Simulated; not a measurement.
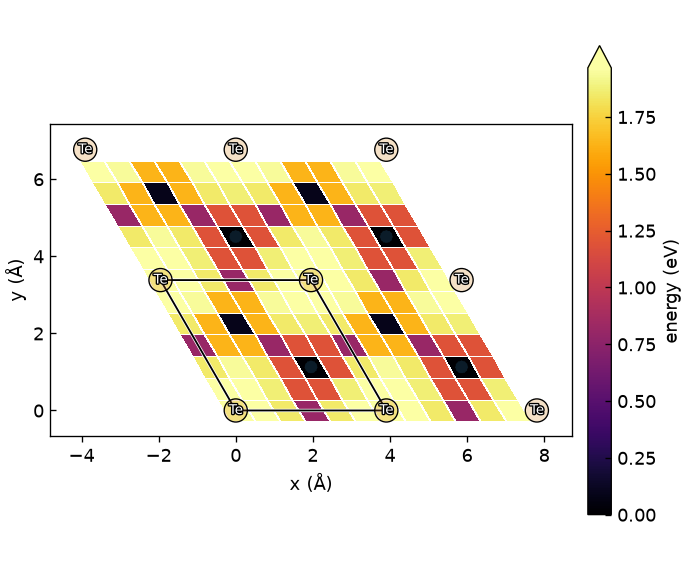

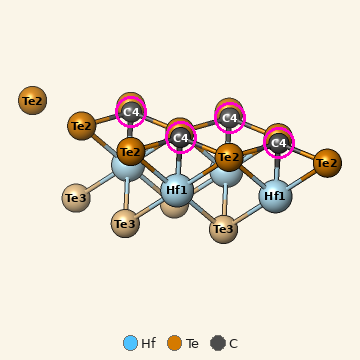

Energy landscape of C on a two-dimensional sheet of HfTe₂ of the 1T type (3 atoms of substrate and one adsorbate in a 1 × 1 cell). C is moved over the surface cell; relaxed at each place: the height of the adsorbate's atoms; substrate rigid; the origin of the map has the adsorbate above Te2. Places are given modulo a cell vector. The map is drawn in real space over the plane of the surface. The scan uses a 6 × 6 grid; 10 points were computed and 26 follow by symmetry. Energies are in eV, from the lowest grid point. Energies and slopes of some neighbouring points disagree (a jump in structure or state, or too coarse a mesh). At some places the adsorbate sinks to or below the level of the top layer. The magnetic moment jumps between some neighbouring points. With one adsorbate in each 1 × 1 cell, its nearest image is 3.9 Å away, so neighbouring adsorbates interact. All numbers below come from an electronic-structure code, DFT PBE+D3(BJ), scalar-relativistic, plane waves, PAW. Settings: cutoff 420 eV, k-mesh 9×9×1, gaussian smearing 0.1 eV, spin-polarised.

The picture shows one coloured cell a grid point, labelled circles for the atoms of the top layer and small ones for the second layer, the outline of one cell of the 2 × 2 shown, one colour for all values above the top of the scale. The second picture is the structure at the lowest point; rings mark the moved atoms.

What does the map say about the system?

The lowest grid point is at a threefold hollow over a second-layer Hf atom, (4/6, 2/6) of the cell vectors. The highest grid point, the top site over a surface Te atom, (0/6, 0/6) of the cell vectors, lies 1.97 eV above the lowest. At the lowest point the adsorbate has 1 Hf at 2.18 Å as nearest neighbours, at the highest 1 Te at 2.13 Å. Its relaxed height above the top atom is 0.39 Å at the lowest and 2.13 Å at the highest point.

The values on the grid:

| second ↓, first → | 0/6 | 1/6 | 2/6 | 3/6 | 4/6 | 5/6 |
| --- | --- | --- | --- | --- | --- | --- |
| 5/6 | 1.96 | 1.94 | 1.63 | 1.63 | 1.94 | 1.96 |
| 4/6 | 1.85 | 1.63 | 0.09 | 1.63 | 1.85 | 1.87 |
| 3/6 | 0.81 | 1.63 | 1.63 | 0.81 | 1.18 | 1.18 |
| 2/6 | 1.85 | 1.94 | 1.85 | 1.18 | 0.00 | 1.18 |
| 1/6 | 1.96 | 1.96 | 1.87 | 1.18 | 1.18 | 1.87 |
| 0/6 | 1.97 | 1.96 | 1.85 | 0.81 | 1.85 | 1.96 |

Each point was launched as `dft run input.yaml --threads 2 --pin off --max-ram 6144MiB --backend cpu --events-out ev --progress --plain --runs-dir out`. The whole map (10 points run) took 29 min on 2 threads of Arm Neoverse V1, with other jobs on the host.

PAW datasets: the set soft_1.
